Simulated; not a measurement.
System: SnSe, space group F-43m (No. 216) (cell built by us, not taken from a database).

Starting cell:
```
CELL_PARAMETERS angstrom
0.00000 3.28560 3.28560
3.28560 0.00000 3.28560
3.28560 3.28560 0.00000
ATOMIC_POSITIONS crystal
Sn 0.00000 0.00000 0.00000
Se 0.25000 0.25000 0.25000
```

Computed with an electronic-structure code: elastic stress-strain coefficients at zero temperature from small strains of the given cell, Voigt order xx yy zz yz xz xy, Cartesian axes of the cell vectors; plane waves with PAW datasets, Γ-centred k mesh. Level: LDA, no spin polarisation.

wave cutoff 420 eV; k mesh 8×8×8; occupations Fermi–Dirac; smearing width 0.15 eV; ions relaxed; strain amplitude 0.005.

What does the calculation give for the stiffness matrix in Voigt order?

Its least eigenvalue is negative (−17.2 GPa), so the crystal is mechanically unstable: C11 is less than C12; C44 is negative.

Stiffness matrix C (GPa), Voigt order:
```json
{"": "xx", "xx": "31.1", "yy": "37.8", "zz": "37.8", "yz": "0.0", "xz": "0.0", "xy": "0.0"}
{"": "yy", "xx": "37.8", "yy": "31.1", "zz": "37.8", "yz": "0.0", "xz": "0.0", "xy": "0.0"}
{"": "zz", "xx": "37.8", "yy": "37.8", "zz": "31.1", "yz": "0.0", "xz": "0.0", "xy": "0.0"}
{"": "yz", "xx": "0.0", "yy": "0.0", "zz": "0.0", "yz": "-17.2", "xz": "0.0", "xy": "0.0"}
{"": "xz", "xx": "0.0", "yy": "0.0", "zz": "0.0", "yz": "0.0", "xz": "-17.2", "xy": "0.0"}
{"": "xy", "xx": "0.0", "yy": "0.0", "zz": "0.0", "yz": "0.0", "xz": "0.0", "xy": "-17.2"}
```

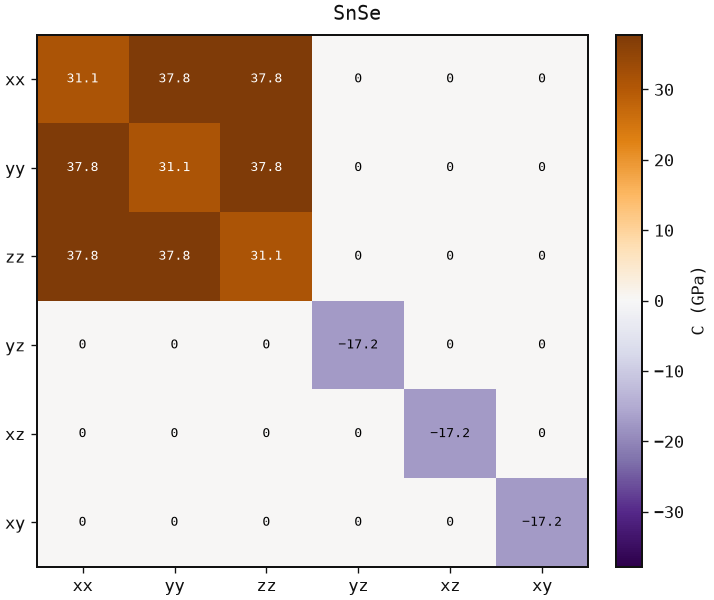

Limits of the calculation: metal sensitive to the k mesh.

Timing: the LDA elastic-constant run behind this (2 atoms in its input) took 41 s (wall time) on 4 threads of AMD EPYC 7R43 (Zen 3), with a peak memory of 0.56 GiB. Command: `dft run input.yaml --threads 4 --pin off --max-ram 12288MiB --backend cpu --events-out ev --progress --plain --runs-dir out`. The host was shared, and the program was a development build.
